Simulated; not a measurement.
# Geometry relaxation of La9I17 (part 3 of 3)

La9I17 (defect cell, 26 atoms in the cell); DFT PBEsol, scalar-relativistic, plane waves, PAW, no spin polarisation; cutoff 420 eV, 3×3×3 k-mesh, Gaussian smearing of 0.05 eV. It belongs to a series of runs on one base structure; here: V_I, charge +0, atoms relaxed at the host's cell.

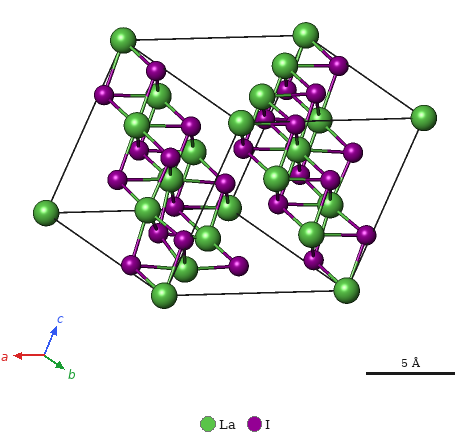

**Figure 1.** The geometry at step 3 of the log (ball-and-stick view of the cell of the calculation, seen at an oblique angle).

### The program's output, continued
```
  k-point 2: bands = ["-36.9927", "-36.9925", "-36.9911", "-36.9911", "-36.9802", "-36.5781", "-36.5771", "-36.5762", "-36.5739", "-36.5730", "-36.5721", "-36.5706", "-36.5683", "-36.5666", "-36.5665", "-36.5648", "-36.5636", "-36.5632", "-36.5623", "-36.5619", "-36.5614", "-36.5599", "-36.5584", "-36.5582", "-36.5569", "-36.5564", "-36.5560", "-36.5549", "-36.5546", "-36.5539", "-36.5535", "-36.5535", "-36.5529", "-36.5518", "-36.5514", "-36.5510", "-36.5501", "-36.5499", "-36.5496", "-36.5491",
      "-36.5488", "-36.5478", "-36.5475", "-36.5467", "-36.5437", "-36.5084", "-36.5081", "-36.5075", "-36.5058", "-36.5029", "-36.5020", "-36.5014", "-36.4998", "-36.4996", "-36.4994", "-36.4986", "-36.4980", "-36.4978", "-36.4971", "-36.4969", "-36.4954", "-36.4951", "-36.4948", "-36.4939", "-36.4924", "-36.4650", "-36.4646", "-36.4638", "-36.4620", "-36.4604", "-36.4599", "-36.4590", "-36.4573", "-36.4539", "-36.4534", "-36.4525", "-36.4509", "-36.4495", "-36.4492", "-36.4483",
      "-36.4467", "-36.4466", "-36.4462", "-36.4452", "-36.4437", "-23.7636", "-23.7516", "-23.7450", "-23.7339", "-23.6648", "-23.6522", "-23.6392", "-23.6281", "-23.6140", "-8.0427", "-7.8612", "-7.8564", "-7.8330", "-7.8211", "-7.7839", "-7.7693", "-7.7575", "-7.7202", "-7.6941", "-7.6459", "-7.6094", "-7.6001", "-7.5718", "-7.5639", "-7.5330", "-7.5285", "-7.4868", "-7.4590", "-7.4573", "-7.3619", "-7.2397", "-7.1692", "-7.1357", "-7.1218", "-7.0947",
      "-7.0478", "-4.7603", "-4.4819", "-4.3175", "-4.2061", "-4.2028", "-4.1459", "-4.1266", "-4.1219", "-4.0899", "-4.0819", "-4.0602", "-4.0435", "-3.9926", "-3.9895", "-3.9407", "-3.9068", "-3.9027", "3.8061", "4.0186", "4.2232", "4.2767", "4.2976", "4.3489", "4.3747", "4.4457", "4.4585", "4.4890", "4.5831", "4.6904", "4.7213", "4.7610", "4.7920", "4.7981", "4.8974", "4.9245", "5.0138", "5.0409", "5.1683", "5.2389",
      "5.2841", "5.4229", "5.4300", "5.5513", "5.5890", "5.6605", "5.6854", "5.7215", "5.9104", "5.9136", "5.9714", "6.1707", "6.2447", "6.2516", "6.3076", "6.3236", "6.3706", "6.4282", "6.4516", "6.5410", "6.5477", "6.5869", "6.6632", "6.7126", "6.7501", "6.7787", "6.8580", "6.8631", "7.0401", "8.7349", "9.2108", "9.2833", "9.5594", "9.5750", "10.0922", "10.1521", "10.2231", "10.3996", "10.5051", "10.5377",
      "10.5819", "10.5900", "10.6013", "10.6037", "10.6346", "10.6390", "10.6936", "10.7139", "10.7248", "10.7499", "10.7551", "10.7625", "10.7693", "10.7724", "10.7867", "10.7938", "10.7953", "10.8070", "10.8162", "10.8351", "10.8410", "10.8417", "10.8562", "10.8636", "10.8766", "10.8792", "10.8888", "10.8996", "10.9125", "10.9214", "10.9218", "10.9339", "10.9411"]
  k-point 13: bands = ["-36.9927", "-36.9925", "-36.9911", "-36.9911", "-36.9802", "-36.5781", "-36.5771", "-36.5762", "-36.5739", "-36.5730", "-36.5721", "-36.5706", "-36.5683", "-36.5666", "-36.5665", "-36.5648", "-36.5636", "-36.5632", "-36.5623", "-36.5619", "-36.5614", "-36.5599", "-36.5584", "-36.5582", "-36.5569", "-36.5564", "-36.5560", "-36.5549", "-36.5546", "-36.5539", "-36.5535", "-36.5535", "-36.5529", "-36.5518", "-36.5514", "-36.5510", "-36.5501", "-36.5499", "-36.5496", "-36.5491",
      "-36.5488", "-36.5478", "-36.5475", "-36.5467", "-36.5437", "-36.5084", "-36.5081", "-36.5075", "-36.5059", "-36.5029", "-36.5020", "-36.5014", "-36.4998", "-36.4996", "-36.4994", "-36.4986", "-36.4980", "-36.4978", "-36.4971", "-36.4969", "-36.4954", "-36.4951", "-36.4948", "-36.4939", "-36.4924", "-36.4650", "-36.4646", "-36.4638", "-36.4620", "-36.4604", "-36.4599", "-36.4590", "-36.4573", "-36.4539", "-36.4534", "-36.4525", "-36.4509", "-36.4495", "-36.4492", "-36.4483",
      "-36.4467", "-36.4466", "-36.4462", "-36.4452", "-36.4437", "-23.7669", "-23.7479", "-23.7476", "-23.7306", "-23.6670", "-23.6549", "-23.6285", "-23.6279", "-23.6210", "-7.9301", "-7.8842", "-7.8840", "-7.8593", "-7.8117", "-7.7811", "-7.7173", "-7.7167", "-7.7006", "-7.7002", "-7.6427", "-7.6318", "-7.6229", "-7.6002", "-7.5855", "-7.5668", "-7.5660", "-7.5192", "-7.4953", "-7.4948", "-7.4834", "-7.1357", "-7.1354", "-7.1122", "-7.0640", "-7.0555",
      "-7.0553", "-4.7908", "-4.4122", "-4.2200", "-4.2196", "-4.1776", "-4.1553", "-4.0954", "-4.0947", "-4.0879", "-4.0658", "-4.0639", "-4.0635", "-4.0569", "-4.0124", "-3.9709", "-3.9644", "-3.9639", "4.2977", "4.2986", "4.2989", "4.3175", "4.3531", "4.5244", "4.5249", "4.5399", "4.5653", "4.6319", "4.6323", "4.6435", "4.6667", "4.7781", "4.7788", "4.7945", "4.7970", "5.0083", "5.0717", "5.0893", "5.0897", "5.2116",
      "5.2129", "5.2456", "5.2462", "5.2555", "5.2734", "5.2781", "5.3090", "5.3644", "5.4695", "5.8703", "5.8744", "6.0967", "6.3709", "6.3718", "6.3975", "6.5100", "6.5115", "6.5153", "6.5442", "6.5451", "6.5492", "6.5661", "6.5961", "6.6832", "6.6834", "6.8569", "6.8579", "6.8915", "6.9332", "8.4251", "9.4830", "9.5116", "9.5277", "9.5278", "10.0559", "10.3194", "10.5074", "10.5075", "10.5145", "10.5189",
      "10.5671", "10.5920", "10.5928", "10.5951", "10.5954", "10.6548", "10.6622", "10.6624", "10.6781", "10.6897", "10.6899", "10.7298", "10.7313", "10.7832", "10.7833", "10.8011", "10.8288", "10.8391", "10.8392", "10.8462", "10.8600", "10.8608", "10.8714", "10.8715", "10.8882", "10.8883", "10.9013", "10.9101", "10.9103", "10.9152", "10.9290", "10.9342", "10.9344"]
--- Relaxed structure (4 steps of the walk, 4 accepted, 0 SCFs on fresh bases) ---
  F+E_penalty+E_count = -181836.91631354 eV   max|allowed force component| = 2.855e-2 eV/Å
  atoms:
    - { symbol: La, position: [0.3132306573758637, 0.3188282220155572, -0.014426720561480453] }
    - { symbol: La, position: [0.3338348304492446, 0.667122194349377, 0.6665947213968481] }
    - { symbol: La, position: [-0.0006968754044546163, -0.00031323752004331945, -0.0007103970022673254] }
    - { symbol: La, position: [-0.00025590967327629444, 0.33293611685570457, 0.6665753825994898] }
    - { symbol: La, position: [0.6669534058305895, 0.6725979087673425, -0.014332121089963658] }
    - { symbol: La, position: [0.3337908272476583, -0.0002539220725416993, 0.33396864684183947] }
    - { symbol: La, position: [0.020443305487681, 0.6725992548433419, 0.33922314958395694] }
    - { symbol: La, position: [0.6666150760826988, 0.0004086028245546885, 0.6671749327940226] }
    - { symbol: La, position: [0.6668735177787635, 0.3190277434387231, 0.3391728323818666] }
    - { symbol: I, position: [0.6666865422358002, 0.9674642659257071, 0.9649806845081104] }
    - { symbol: I, position: [0.3435249171462157, 0.3081502094419776, 0.2982895281845458] }
    - { symbol: I, position: [0.3437461167116202, 0.6313633764746114, 0.9747419812688434] }
    - { symbol: I, position: [0.990174165789002, 0.9545438639915986, 0.29803464236841254] }
    - { symbol: I, position: [0.6667418902119462, 0.29830182692364093, 0.6341187601488133] }
    - { symbol: I, position: [0.3360154662761759, 0.9676036225160912, 0.6344330777092863] }
    - { symbol: I, position: [0.9975680097635242, 0.2981814518546384, 0.9647788875766325] }
    - { symbol: I, position: [0.9901395737673653, 0.6313945659432783, 0.621254131518697] }
    - { symbol: I, position: [0.6667824506256154, 0.4004940211182847, 0.06709037163583725] }
    - { symbol: I, position: [0.666630940953447, 0.7008535324589278, 0.6971830911043364] }
    - { symbol: I, position: [0.33307299381765343, 0.03165797092731251, 0.03220867750023765] }
    - { symbol: I, position: [0.33311406202195915, 0.365287988344678, 0.6981414209698904] }
    - { symbol: I, position: [1.000421167952444, 0.6989280054156461, 0.03196225457465118] }
    - { symbol: I, position: [0.6666930197630769, 0.03059116989176558, 0.36763678900344043] }
    - { symbol: I, position: [0.33722026588233933, 0.7009905264098519, 0.3678018304760547] }
    - { symbol: I, position: [0.9963291198283609, 0.030447247623205748, 0.6970742805922023] }
    - { symbol: I, position: [1.0005271803786853, 0.36544044923676844, 0.3656148052156968] }
```

### Trajectory as extended XYZ (Å, eV, eV/Å), 4 frames, from step=1 to step=4
```
26
Lattice="-5.8198 -5.8198 7.0414 -5.8198 5.8198 -7.0414 5.8198 -5.8198 -7.0414" Properties=species:S:1:pos:R:3:forces:R:3 step=1 energy=-181836.58726
La   -3.8111   -0.0011    0.0082   -0.1150   0.2051   0.0988
La   -1.9399   -1.9399   -7.0414   -0.0813   0.0337   0.1025
La    0.0000    0.0000    0.0000   -0.0293   0.0345   0.0120
La    1.9399   -1.9399   -7.0414    0.0355  -0.0206   0.0574
La   -7.8124    0.0058   -0.0175    0.0348   0.2015   0.3233
La    0.0000   -3.8799    0.0000   -0.0198  -0.0988   0.0601
La   -1.9533    1.9667   -7.0506   -0.1284  -0.3817   0.3020
La    0.0000   -7.7598    0.0000    0.0105   0.0073  -0.0267
La   -3.8446   -3.9066    0.0147    0.0769  -0.0628   0.1423
I    -3.8799   -3.8799   -8.9056   -0.0401  -0.0076  -0.0156
I    -1.9374   -1.9629   -1.9248   -0.2462   0.0567   0.1536
I    -0.0446   -3.8797   -8.8672    0.1821  -0.2585  -0.2022
I    -9.7162   -1.9701   -1.8134    0.2442   0.1197  -0.3389
I    -1.9399   -5.8198   -1.8643   -0.0007  -0.0242   0.0111
I    -3.8799    0.0000   -8.9056    0.0174   0.0127   0.0170
I    -1.9399   -9.6997   -1.8643   -0.0121  -0.0094  -0.0067
I    -5.8165   -5.8022   -1.8216    0.0002   0.2157  -0.2264
I    -5.8159   -1.9294    1.8542    0.0022  -0.0146  -0.5439
I    -3.8799   -3.8799   -5.1771    0.0010  -0.0199  -0.0069
I    -1.9399   -1.9399    1.8643    0.0407  -0.0127  -0.0321
I     0.0000   -3.8799   -5.1771    0.0084  -0.0437  -0.0204
I    -9.6997   -1.9399    1.8643   -0.0098   0.0075   0.0693
I    -1.9399   -5.8198    1.8643   -0.0016  -0.0137   0.0320
I    -3.8799    0.0000   -5.1771    0.0222   0.0484  -0.0196
I    -1.9399   -9.6997    1.8643    0.0057  -0.0036   0.0295
I    -5.8198   -5.8198    1.8643    0.0010   0.0281   0.0247
26
Lattice="-5.8198 -5.8198 7.0414 -5.8198 5.8198 -7.0414 5.8198 -5.8198 -7.0414" Properties=species:S:1:pos:R:3:forces:R:3 step=2 energy=-181836.83136
La   -3.8194    0.0619    0.0370    0.1304   0.1399   0.0860
La   -1.9387   -1.9393   -7.0368   -0.0524  -0.0059  -0.0232
La    0.0024    0.0043   -0.0029   -0.0158   0.0183  -0.0044
La    1.9376   -1.9408   -7.0400    0.0557  -0.0016  -0.0107
La   -7.8238    0.0663    0.0481   -0.1267   0.1096   0.0450
La    0.0062   -3.8873    0.0014   -0.0395  -0.0113  -0.0047
La   -2.0090    1.8676   -6.9847   -0.0929  -0.0824   0.0303
La    0.0019   -7.7596   -0.0023   -0.0162  -0.0112  -0.0169
La   -3.8186   -3.9460    0.0480    0.1421  -0.1292   0.0735
I    -3.8831   -3.8758   -8.9080   -0.0059   0.0100   0.0207
I    -2.0065   -1.9451   -1.8665   -0.1208   0.0038  -0.0088
I    -0.0074   -3.9360   -8.9196    0.0152  -0.1411   0.0447
I    -9.6391   -1.9420   -1.8755    0.1465  -0.0035   0.0588
I    -1.9375   -5.8276   -1.8591    0.0136   0.0019   0.0027
I    -3.8825   -0.0052   -8.9067   -0.0041  -0.0101   0.0213
I    -1.9382   -9.6956   -1.8647    0.0116   0.0051   0.0099
I    -5.8169   -5.7518   -1.8733   -0.0177   0.1270   0.0455
I    -5.8196   -1.9412    1.6627   -0.0036   0.0020  -0.3185
I    -3.8914   -3.8705   -5.1615    0.0274  -0.0173  -0.0148
I    -1.9319   -1.9370    1.8605   -0.0173  -0.0074   0.0453
I     0.0019   -3.8734   -5.1711   -0.0055  -0.0238   0.0137
I    -9.7060   -1.9381    1.8758    0.0082  -0.0033  -0.0039
I    -1.9310   -5.8341    1.8859   -0.0177   0.0338  -0.0364
I    -3.8930   -0.0106   -5.1566    0.0241   0.0085  -0.0119
I    -1.9312   -9.6911    1.8821   -0.0239  -0.0285  -0.0418
I    -5.8159   -5.8298    1.8773   -0.0147   0.0168   0.0069
26
Lattice="-5.8198 -5.8198 7.0414 -5.8198 5.8198 -7.0414 5.8198 -5.8198 -7.0414" Properties=species:S:1:pos:R:3:forces:R:3 step=3 energy=-181836.91110
La   -3.7659    0.1187    0.0710   -0.0361  -0.0570  -0.0375
La   -1.9489   -1.9425   -7.0440    0.0090   0.0099   0.0000
La   -0.0041    0.0045   -0.0047    0.0253   0.0093   0.0031
La    1.9492   -1.9411   -7.0435   -0.0135   0.0044  -0.0029
La   -7.8738    0.1161    0.0751    0.0202  -0.0472  -0.0658
La   -0.0050   -3.8865   -0.0015    0.0338  -0.0046  -0.0039
La   -2.0542    1.8208   -6.9651    0.0219   0.0596  -0.0580
La   -0.0025   -7.7620   -0.0059    0.0114   0.0052  -0.0076
La   -3.7608   -3.9966    0.0764   -0.0623   0.0294  -0.0485
I    -3.8940   -3.8695   -8.9098    0.0006   0.0092  -0.0076
I    -2.0565   -1.9396   -1.8539   -0.0205  -0.0066  -0.0017
I     0.0054   -3.9923   -8.9019   -0.0241  -0.0232   0.0234
I    -9.5877   -1.9379   -1.8641    0.0289  -0.0132   0.0515
I    -1.9278   -5.8339   -1.8690    0.0062  -0.0005  -0.0039
I    -3.8917   -0.0121   -8.9055   -0.0109  -0.0090  -0.0195
I    -1.9289   -9.6886   -1.8724    0.0108   0.0094   0.0000
I    -5.8191   -5.7059   -1.8587   -0.0002   0.0230   0.0291
I    -5.8184   -1.9400    1.4697   -0.0009  -0.0033  -0.0857
I    -3.8984   -3.8652   -5.1539   -0.0276   0.0314   0.0240
I    -1.9315   -1.9387    1.8809    0.0067  -0.0019   0.0479
I    -0.0005   -3.8747   -5.1615    0.0002   0.0225   0.0454
I    -9.7100   -1.9402    1.8839   -0.0067  -0.0005   0.0182
I    -1.9226   -5.8396    1.8910    0.0274  -0.0229   0.0174
I    -3.8983   -0.0157   -5.1536   -0.0295  -0.0397   0.0290
I    -1.9237   -9.6849    1.8873    0.0272   0.0295   0.0221
I    -5.8208   -5.8304    1.8835    0.0027  -0.0131   0.0321
26
Lattice="-5.8198 -5.8198 7.0414 -5.8198 5.8198 -7.0414 5.8198 -5.8198 -7.0414" Properties=species:S:1:pos:R:3:forces:R:3 step=4 energy=-181836.91631
La   -3.7624    0.1165    0.0622    0.0024   0.0013   0.0233
La   -1.9459   -1.9398   -7.0405   -0.0068  -0.0074   0.0115
La    0.0017    0.0064    0.0023   -0.0148  -0.0015   0.0065
La    1.9432   -1.9402   -7.0397    0.0151  -0.0022   0.0126
La   -7.8794    0.1163    0.0612    0.0097   0.0032   0.0285
La    0.0025   -3.8877    0.0005   -0.0199   0.0006   0.0100
La   -2.0592    1.8212   -6.9807    0.0101   0.0042   0.0264
La    0.0009   -7.7601   -0.0068   -0.0090  -0.0026  -0.0021
La   -3.7639   -3.9983    0.0611    0.0080   0.0033   0.0223
I    -3.8945   -3.8656   -8.9127   -0.0055   0.0011  -0.0017
I    -2.0566   -1.9419   -1.8513    0.0075   0.0056  -0.0044
I    -0.0021   -3.9990   -8.8887    0.0063   0.0109  -0.0182
I    -9.5834   -1.9419   -1.8477   -0.0097   0.0047  -0.0211
I    -1.9259   -5.8347   -1.8707    0.0026  -0.0062  -0.0013
I    -3.8946   -0.0166   -8.9145   -0.0036  -0.0008   0.0018
I    -1.9262   -9.6852   -1.8687    0.0037   0.0017  -0.0054
I    -5.8215   -5.7034   -1.8484    0.0034  -0.0100  -0.0184
I    -5.8209   -1.9402    1.4026   -0.0003  -0.0029   0.0099
I    -3.9010   -3.8583   -5.1501   -0.0017  -0.0013  -0.0011
I    -1.9352   -1.9416    1.8956    0.0043   0.0016  -0.0165
I    -0.0015   -3.8758   -5.1424    0.0024   0.0020  -0.0235
I    -9.7039   -1.9407    1.8979   -0.0058  -0.0016  -0.0168
I    -1.9185   -5.8416    1.8904   -0.0021  -0.0007  -0.0007
I    -3.9017   -0.0235   -5.1513    0.0002   0.0039   0.0018
I    -1.9188   -9.6781    1.8928   -0.0004  -0.0016  -0.0060
I    -5.8219   -5.8239    1.8974    0.0039  -0.0052  -0.0172
```

### Results in brief

| quantity | value |
| --- | --- |
| outcome | converged |
| electrons treated | 388 |
| free energy | −181836.9163 eV |
| Fermi energy | 9.869 eV |
| gap on the k-point mesh | 0.25 eV |
| final volume | 953.98 Å³ |
| largest force (length of the vector) at the end | 0.030 eV/Å |
| hardware | 8 threads of Arm Neoverse V2, 24 GiB of memory available, shared host |
| wall time | 6.1 min (CPU time 49 min) |
| peak memory | 8.2 GiB |
